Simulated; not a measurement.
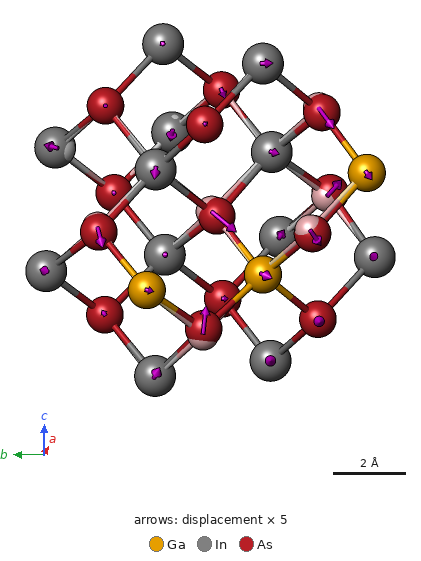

A relaxation of crystalline Ga6In26As32 (a generated structure, set up in P1). The starting structure is drawn faded, the final one solid; purple arrows show the displacements, 5 times their true length.

A ball-and-stick model of the atoms within 5.0 Å of the atom that moves most (axes of the cell of the calculation (origin shifted)), seen from a free direction.

All numbers below come from an electronic-structure code, DFT, PBEsol, PAW, plane waves. Set-up: plane-wave cutoff 420 eV; k-point mesh 1 × 1 × 1; mesh shifted by (0.25, 0.25, 0.25); no spin polarisation; cell relaxed at fixed shape; force threshold 0.03 eV/Å; at most 80 steps.

Question: What happened in the run?

Answer: After 4 geometry steps the energy has fallen by 1.829 eV per cell of the calculation. The largest force component goes from 1.5 to 0.017 eV/Å. The pressure goes from 0.52 to 0.01 GPa. The largest moves, 0.20 Å, are those of As atoms. Largest moves by element: As 0.20 Å, In 0.10 Å, Ga 0.10 Å. The cell doesn't change. Some distances before and after: As–Ga 2.624 → 2.497 Å, As–Ga 2.591 → 2.472 Å, As–Ga 2.606 → 2.492 Å, As–Ga 2.559 → 2.462 Å. Bond angles that change, for instance: In–As–In 111.0° → 105.3°, Ga–As–In 109.4° → 113.6°, As–In–As 109.4° → 113.6°. The space group stays P1 (No. 1). The run took 12 s on 1 × NVIDIA GB300 Max-Q with 8 threads of Arm Neoverse-V2, peak memory 2.4 GiB.
